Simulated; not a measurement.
**Al$_{3}$GaN$_{4}$: band-structure calculation (part 1 of 2)**

The run: band-structure calculation of Al$_{3}$GaN$_{4}$ (Amm2, 8 atoms in the cell). Method and program: DFT, PBE with spin-orbit coupling, plane waves, PAW.

The structure was built on a prototype by a generator; it need not be a known phase. The geometry comes from this level: r2SCAN. Figures and captions count atoms from 1; the log counts them from 0 in places.

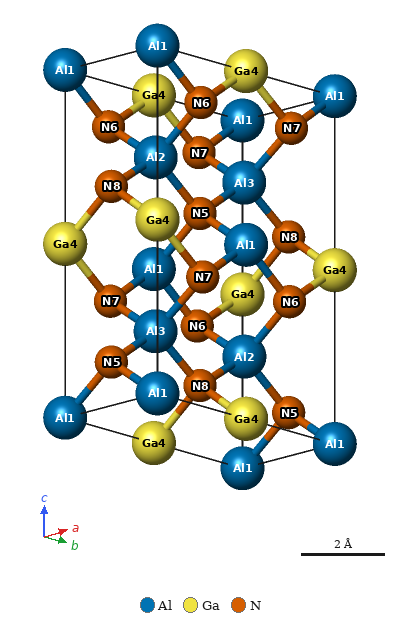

*The structure (ball-and-stick view of the cell 2 times as large as that of the calculation, set on its symmetry axes, seen at an oblique angle; atoms are numbered from 1 in the order of the input). An atom can appear more than once, as a periodic image.*

Near neighbours in the periodic cell (some may lie outside the picture): Al has 4 N at 1.88 to 1.91 Å; Ga has 4 N at 1.93 to 1.95 Å; N has 4 Al at 1.90 to 1.91 Å; N has 3 Al at 1.89 Å and 1 Ga at 1.95 Å; N has 2 Al at 1.88 Å and 2 Ga at 1.93 Å.

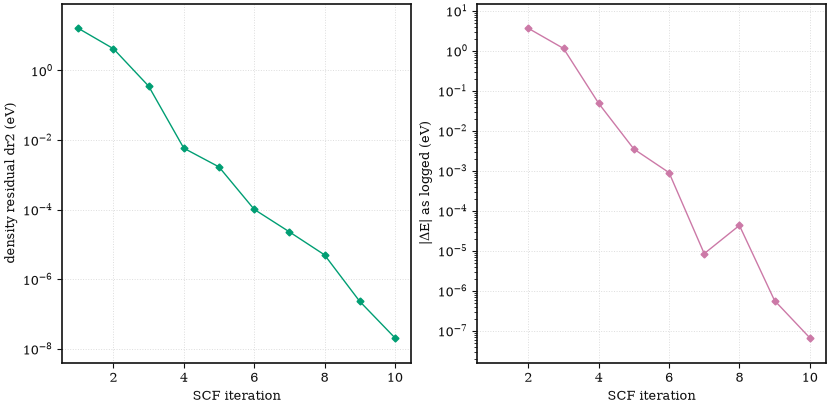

*Convergence of the self-consistent field: density residual dr2 and size of the energy change against the SCF iteration.*

The residual falls at every step.

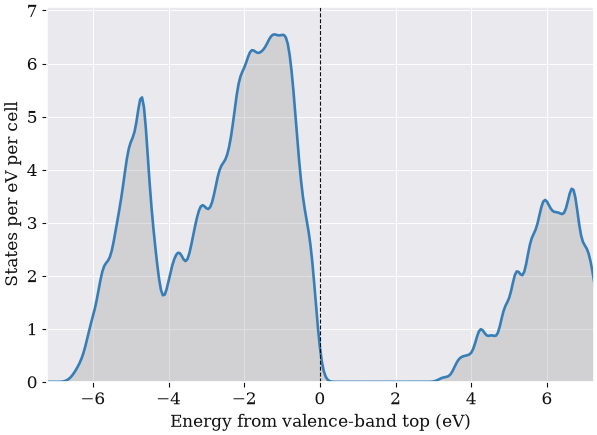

*Density of states (the curve is built from the levels of the k mesh with Gaussians 0.3 eV wide, which also blur the band edges), with energies from the valence-band top.*

There is a gap of 3.24 eV on the k-point mesh. Small ripples come from the finite k-point mesh.

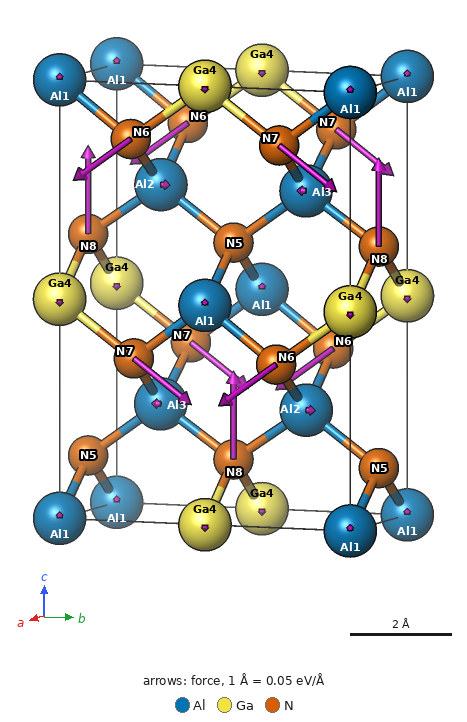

*Forces on the atoms as pink arrows (ball-and-stick view of the cell 2 times as large as that of the calculation, set on its symmetry axes, seen slightly off an axis; atoms are numbered from 1 in the order of the input).*

The largest act on N8 (0.09 eV/Å); N6, N7 (0.08 eV/Å). The geometry is not a stationary point of this energy.

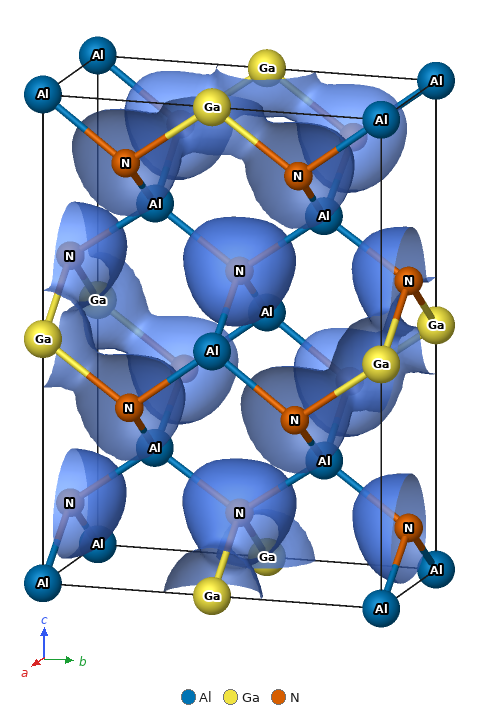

*Isosurface of the valence charge density (pseudo) at 0.5 e/Å³ (blue), seen slightly off an axis. Sticks mark near contacts. The outline is the cell set on symmetry axes.*

At this value the density is joined into chains; it holds about 70 % of the electrons treated as valence (semicore included). On the grid the lowest density along these lines, outside the cores, is 0.58 e/Å³ (Al–N, 1.88 Å) and 0.74 e/Å³ (Ga–N, 1.93 Å). In a PAW calculation such maps are meaningful between the atoms, not at the nuclei.

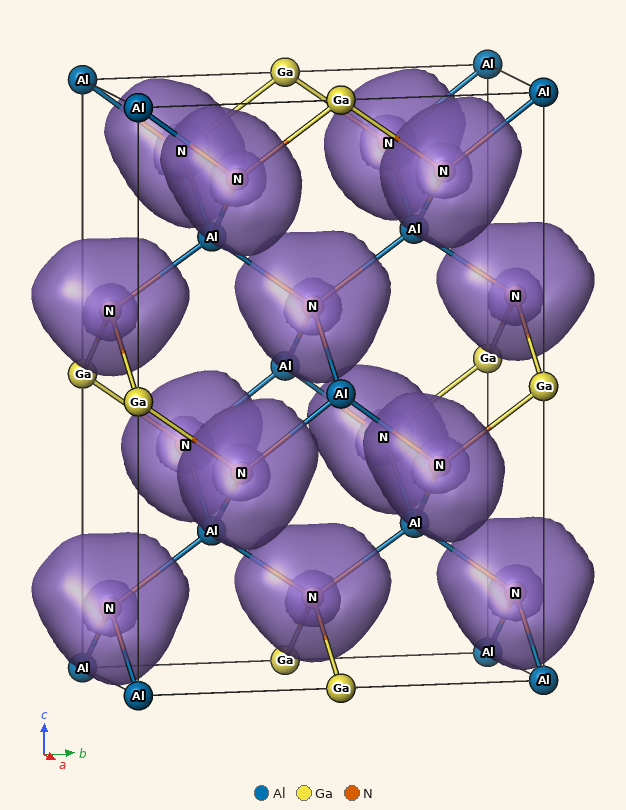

*Isosurface of the ELF at 0.65 (purple), seen slightly off an axis. Core shells and regions of very low density are left out. Sticks mark near contacts. The outline is the cell set on symmetry axes.*

Values along the shortest contacts: Ga–N (1.93 Å): the ELF is about 0.45 at the midpoint.

These pictures come from the run below.

**Input file**
```yaml
crystal:
  lattice:
    - [3.113626759, 0.0, 0.0]
    - [0.0, 3.1135281655, 4.398765628]
    - [0.0, -3.1135281655, 4.398765628]
  atoms:
    - { symbol: Al, position: [0.0, 0.0001320867, 0.0001320867] }
    - { symbol: Al, position: [0.5, 0.0004927555, 0.4995782773] }
    - { symbol: Al, position: [0.5, 0.4995782773, 0.0004927555] }
    - { symbol: Ga, position: [0.0, 0.49984383, 0.49984383] }
    - { symbol: "N", position: [0.5, 0.1251205757, 0.1251205757] }
    - { symbol: "N", position: [0.0, 0.116911802, 0.627514033] }
    - { symbol: "N", position: [0.0, 0.627514033, 0.116911802] }
    - { symbol: "N", position: [0.5, 0.6304066397, 0.6304066397] }
kpoints:
  mp_grid: { grid: [8, 6, 6] }
  band_path:
    path:
      - [0.0, 0.0, 0.0]
      - [0.0, 0.5, 0.5]
      - [0.0, 0.6247482044, 0.3752517956]
      - [0.0, 0.3752517956, -0.3752517956]
      - [0.5, 0.0, 0.0]
      - [0.5, 0.3752517956, -0.3752517956]
      - [0.5, 0.6247482044, 0.3752517956]
      - [0.5, 0.5, 0.5]
      - [0.0, 0.5, 0.0]
    npoints: 1
hamiltonian:
  xc: pbe
scf:
  occupations: { method: fixed }
  n_extra_bands: 12
magnetization:
  noncollinear: true
  spin_orbit: true
output:
  forces: true
  stress: true
  eigenvalues: true
  write_density: true
  write_potential: true
  elf: true
  volumetric_format: npy
```

Launched with:
```bash
dft run input.yaml --threads 4 --pin off --max-ram 6451MiB --backend cpu --events-out ev --progress --plain --runs-dir out
```

**Output**
```
scf.n_extra_bands = 12 over 42 filled bands (N_el = 42.0): the run solves 54 bands
Engine: dft, x86_64-unknown-linux-gnu
Pseudopotentials: kind: paw_fr
Pseudopotential: Al, paw_fr, valence charge 3, recommended cutoff 420 eV (normal), Al.paw#standard-fr
Pseudopotential: Ga, paw_fr, valence charge 13, recommended cutoff 420 eV (normal), Ga.paw#standard-fr
Pseudopotential: N, paw_fr, valence charge 5, recommended cutoff 420 eV (normal), N.paw#standard-fr
Functional definition: PBE
  parameter kappa = 0.804
  parameter beta = 0.06672455060314922
  exchange = pbe_x(kappa = kappa, mu = beta*pi^2/3)
  correlation = pbe_c(beta = beta)
non-collinear run that drives no moment, with spin-orbit: no starting moment large enough to seed its density (crystal.atoms[].spin), no starting occupations that ask for one, no magnetisation constraint and no magnetic field, so the semilocal B_xc is pinned to zero
Crystal: 8 atoms, lattice volume = 85.286 Å³
Basis set: ecut = 420 eV, 1675 PW (Γ), exchange–correlation on 48×80×80 points (8 copies of the dense FFT grid, shifted against one another)
Bands: 54, of which v1, the nominal top of the filled ones, is band 42 counted from 1 (41 counted from 0)
Symmetry: 4 space group operations + 4 with time reversal
Magnetic group: BNS 38.188 (UNI 286), of the structure as read, at distance tolerance 4.4e-5 Å
k-points: 65 of 288 (time reversal used)
Projection manifold: j_resolved (fully-relativistic pseudo-atomic orbitals)
Non-local potential: Al, projectors of the file, l = 0: 2, l = 1: 4, l = 2: 2
Non-local potential: Ga, projectors of the file, l = 0: 2, l = 1: 4, l = 2: 6, l = 3: 2
Non-local potential: N, projectors of the file, l = 0: 2, l = 1: 4, l = 2: 2
PAW form: soft (Blöchl's): semilocal exchange-correlation on the pseudo side does not see the compensation charge
PAW one-centre angular grid: Al, 110 points (default); XC on 64 Gauss nodes
PAW one-centre angular grid: Ga, 590 points (default); XC on 64 Gauss nodes
PAW one-centre angular grid: N, 110 points (default); XC on 64 Gauss nodes
Initial density: superposition of atomic densities (chi_scale 0.1, normalization cell, long waves kept (reshape's long-wave potential 0.12 eV rms))
Initial wavefunctions: pseudopotential atomic-orbital guess
Functional: x = pbe(κ = 0.804, μ = 0.2195149727645171), c = pbe(β = 0.06672455060314922)
SCF iter   1: F=—  HF=-6945.381484 eV  |F-HF|=—  |Δ(HF+E_count)|=         —  Δρ=1.31e-1  dr2=1.63e1  dr2_m=0.00e0 (ungated)  ethr=3.10e-3  |M|=0.00e0 ∫|m|=0.00e0 μB  |m|>n=0.0e0 m-floor=0.0e0 τ_xc=0.0e0  β_m=0.30  ⟨swp⟩=5.3  Hψ=15731  notcnv=0  defer=486
preconditioner: auto → Resta (q_TF=auto, 2.424 Å⁻¹)  ε∞=4.0  [insulator: Δε(μ)=4.487 eV  Ē_g=15.157 eV  n_scr=22 (ndim 8)  ℏωp=26.1 eV  f_vac=0.000  ε∞_Penn≈4.0]
spin=Noncollinear: Resta preconditioning applied to the charge; magnetization (m_x, m_y, m_z) channels mix plain (no charge-response kernel on spin).
SCF iter   2: F=—  HF=-6941.750497 eV  |F-HF|=—  |Δ(HF+E_count)|=    3.63e0  Δρ=6.75e-2  dr2=4.22e0  dr2_m=0.00e0 (ungated)  ethr=3.10e-3  |M|=0.00e0 ∫|m|=0.00e0 μB  |m|>n=0.0e0 m-floor=0.0e0 τ_xc=0.0e0  β_m=0.44  ⟨swp⟩=2.8  Hψ=7355  notcnv=0  defer=498
SCF iter   3: F=—  HF=-6940.613666 eV  |F-HF|=—  |Δ(HF+E_count)|=    1.14e0  Δρ=2.63e-2  dr2=3.55e-1  dr2_m=0.00e0 (ungated)  ethr=3.10e-3  |M|=0.00e0 ∫|m|=0.00e0 μB  |m|>n=0.0e0 m-floor=0.0e0 τ_xc=0.0e0  β_m=0.70  ⟨swp⟩=2.6  Hψ=6303  notcnv=0  defer=485
SCF iter   4: F=—  HF=-6940.565437 eV  |F-HF|=—  |Δ(HF+E_count)|=   4.82e-2  Δρ=2.91e-3  dr2=5.83e-3  dr2_m=0.00e0 (ungated)  ethr=8.45e-4  |M|=0.00e0 ∫|m|=0.00e0 μB  |m|>n=0.0e0 m-floor=0.0e0 τ_xc=0.0e0  β_m=0.85  ⟨swp⟩=3.0  Hψ=7046  notcnv=0  defer=509
SCF iter   5: F=—  HF=-6940.568918 eV  |F-HF|=—  |Δ(HF+E_count)|=   3.48e-3  Δρ=1.91e-3  dr2=1.69e-3  dr2_m=0.00e0 (ungated)  ethr=1.39e-5  |M|=0.00e0 ∫|m|=0.00e0 μB  |m|>n=0.0e0 m-floor=0.0e0 τ_xc=0.0e0  β_m=0.74  ⟨swp⟩=3.0  Hψ=6309  notcnv=0  defer=520
SCF iter   6: F=—  HF=-6940.568021 eV  |F-HF|=—  |Δ(HF+E_count)|=   8.97e-4  Δρ=3.88e-4  dr2=1.02e-4  dr2_m=0.00e0 (ungated)  ethr=4.02e-6  |M|=0.00e0 ∫|m|=0.00e0 μB  |m|>n=0.0e0 m-floor=0.0e0 τ_xc=0.0e0  β_m=0.73  ⟨swp⟩=2.0  Hψ=6088  notcnv=0  defer=520
SCF iter   7: F=—  HF=-6940.568013 eV  |F-HF|=—  |Δ(HF+E_count)|=   8.47e-6  Δρ=1.64e-4  dr2=2.30e-5  dr2_m=0.00e0 (ungated)  ethr=2.44e-7  |M|=0.00e0 ∫|m|=0.00e0 μB  |m|>n=0.0e0 m-floor=0.0e0 τ_xc=0.0e0  β_m=0.76  ⟨swp⟩=2.0  Hψ=6007  notcnv=0  defer=520
SCF iter   8: F=—  HF=-6940.568056 eV  |F-HF|=—  |Δ(HF+E_count)|=   4.30e-5  Δρ=8.15e-5  dr2=5.01e-6  dr2_m=0.00e0 (ungated)  ethr=5.47e-8  |M|=0.00e0 ∫|m|=0.00e0 μB  |m|>n=0.0e0 m-floor=0.0e0 τ_xc=0.0e0  β_m=0.77  ⟨swp⟩=2.0  Hψ=5475  notcnv=0  defer=434
SCF iter   9: F=—  HF=-6940.568056 eV  |F-HF|=—  |Δ(HF+E_count)|=   5.68e-7  Δρ=1.68e-5  dr2=2.31e-7  dr2_m=0.00e0 (ungated)  ethr=1.19e-8  |M|=0.00e0 ∫|m|=0.00e0 μB  |m|>n=0.0e0 m-floor=0.0e0 τ_xc=0.0e0  β_m=0.83  ⟨swp⟩=2.0  Hψ=4677  notcnv=0  defer=435
SCF iter  10: F=-6940.568056 eV  HF=-6940.568056 eV  |F-HF|=1.24e-8  |Δ(HF+E_count)|=   6.67e-8  Δρ=4.96e-6  dr2=2.07e-8  dr2_m=0.00e0 (ungated)  ethr=2.38e-10  |M|=0.00e0 ∫|m|=0.00e0 μB  |m|>n=0.0e0 m-floor=0.0e0 τ_xc=0.0e0  ⟨swp⟩=18.2  Hψ=26905  notcnv=0
SCF 1 converged in 10 iterations: F = -6940.568056 eV  dr2 = 2.07e-8
  greatest PAW one-centre occupation: 0.995 electrons in one spin orbital (limit 2), on the Ga atom at site 3 (counted from 0), in its partial waves of l = 2
NSCF: frozen V_eff on 9 k-points
SCF converged after 10 iterations
Magnetization: |M| = 0.0000 μB,  M = (+0.0000, +0.0000, +0.0000) μB
Absolute magnetization: 0.0000 μB (∫|m|)
  site 0: m = (+0.0000, +0.0000, +0.0000) μB, |m| = 0.0000 μB  (R = 0.78 Å)
  site 1: m = (+0.0000, +0.0000, +0.0000) μB, |m| = 0.0000 μB  (R = 0.78 Å)
  site 2: m = (+0.0000, +0.0000, +0.0000) μB, |m| = 0.0000 μB  (R = 0.78 Å)
  site 3: m = (+0.0000, +0.0000, +0.0000) μB, |m| = 0.0000 μB  (R = 0.80 Å)
  site 4: m = (+0.0000, +0.0000, +0.0000) μB, |m| = 0.0000 μB  (R = 0.79 Å)
  site 5: m = (+0.0000, +0.0000, +0.0000) μB, |m| = 0.0000 μB  (R = 0.78 Å)
  site 6: m = (+0.0000, +0.0000, +0.0000) μB, |m| = 0.0000 μB  (R = 0.78 Å)
  site 7: m = (+0.0000, +0.0000, +0.0000) μB, |m| = 0.0000 μB  (R = 0.78 Å)
Free energy (F): -6940.568056 eV
Harris-Foulkes:  -6940.568056 eV  (|F-HF|=1.24e-8)
Internal energy: -6940.568056 eV  (E = F + TS)
E sigma→0 (E₀):  -6940.568056 eV
Fermi energy:    7.822216 eV
```

Timing: the run behind this (8 atoms in its input) took 11 s (wall time) on 4 threads of AMD EPYC 9R45 (Zen 5), with a peak memory of 1.1 GiB. The host was shared, so the time is rough. The program was a development build.
